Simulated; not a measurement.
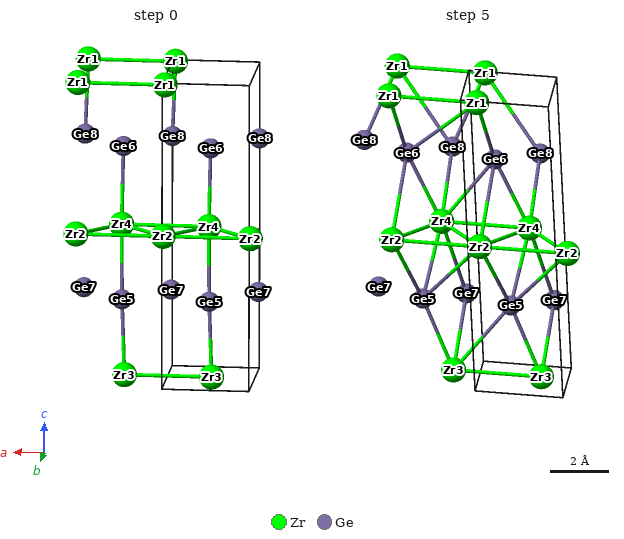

The structure of crystalline ZrGe (a generated structure, set up in P1) (coarse preliminary run) before (left) and after (right) a relaxation, at one scale.

Style: ball-and-stick. Shown: the cell of the calculation, repeated 2 × 1 × 1 with one cell outlined, from a free direction.

Theory: DFT PBE, scalar-relativistic, plane waves, PAW. Set-up: plane-wave cutoff 420 eV; k-point mesh 8 × 4 × 2; occupations gaussian; smearing width 0.2 eV; no spin polarisation; cell and atoms relaxed; force threshold 0.025 eV/Å; at most 60 steps.

**What changed between the two?**

The run was cut off at its time limit before the relaxation converged, so the last structure is only a point on the way. The energy falls by 3.990 eV per cell of the calculation in 5 geometry steps. Largest force component: 0.61 eV/Å at the start, 0.62 eV/Å at the end. The pressure goes from 1.35 to −1.79 GPa. The largest move relative to the cell is that of Ge8, 0.75 Å roughly along [3 1 0]. Largest moves by element: Ge 0.75 Å, Zr 0.65 Å. The drawn cell changes as follows: a 3.053 → 3.084 Å (+1.0 %), b 5.429 → 5.302 Å (−2.3 %), c 10.783 → 10.211 Å (−5.3 %), α 91.6° → 97.0°, β 88.8° → 82.9°, γ 88.3° → 90.0°; the volume changes by −7.9 %. Near-neighbour distances that change, for instance: Zr1–Ge6 4.053 → 2.940 Å, Zr4–Ge6 4.115 → 3.010 Å, Zr4–Ge8 4.170 → 3.167 Å, Zr2–Ge8 4.016 → 3.033 Å. New near contacts form: Zr1–Ge6 (4.05 → 2.94 Å). Among the angles between lasting bonds that change: Zr3–Ge6–Zr4 179.3° → 124.5°, Zr1–Ge8–Zr2 175.5° → 123.6°, Zr1–Ge7–Zr2 174.7° → 132.1°. The space group stays P1 (No. 1). Cost: 4.1 min on 1 thread of Intel(R) Xeon(R) Processor @ 2.70GHz, with other jobs on the host, peak memory 0.62 GiB.
